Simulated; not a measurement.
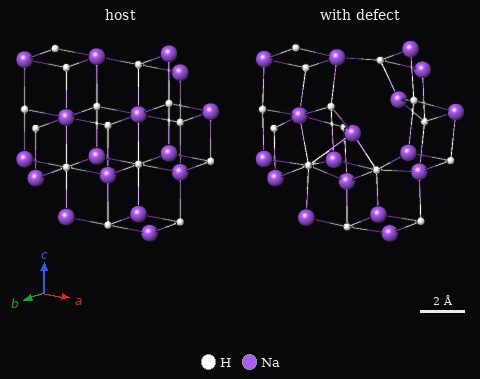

Left: perfect NaH. Right: the same region with one point defect, after relaxing the atoms in a supercell of 64 sites. Style: ball-and-stick. Shown: the atoms within 5.4 Å of one point, in a slice 5.0 Å thick across the line of sight, from a free direction.

These are results of DFT, PBEsol, PAW, plane waves, not measurements. Set-up: plane-wave cutoff 420 eV; k-point mesh 1 × 1 × 1; mesh shifted by (0.25, 0.25, 0.25); collinear spin. Fermi-Dirac smearing of 0.01 eV. The axes drawn are those of the host's conventional cell.

### Which defect is it?

An extra sodium atom is put between the host's atoms (an interstitial).

The charge state of the cell is 0.

### What does the relaxation do around it?

The Na atom starts at a place that has, in the undisturbed host, about 4 H at 2.07 to 2.08 Å, 4 Na at 2.07 to 2.08 Å around it and ends with 3 H at 2.10 to 2.11 Å. Of the host's atoms, a sodium atom moves furthest from its site, by 1.16 Å. The Na atom itself moves about 0.58 Å from where it was put, the exact value depending on how a shift of the host is counted. The cell's net moment is 1.00 μB.

Time and hardware: the PBEsol relaxation behind this (65 atoms in its input) needed 1.8 min (wall time) on 7 threads of Arm Neoverse V2. Launch command: `dft run in.yaml --threads 7 --pin off --max-ram 13300MiB --runs-dir r --events-out ev --progress --plain`. The machine was shared, and the program was a development build.
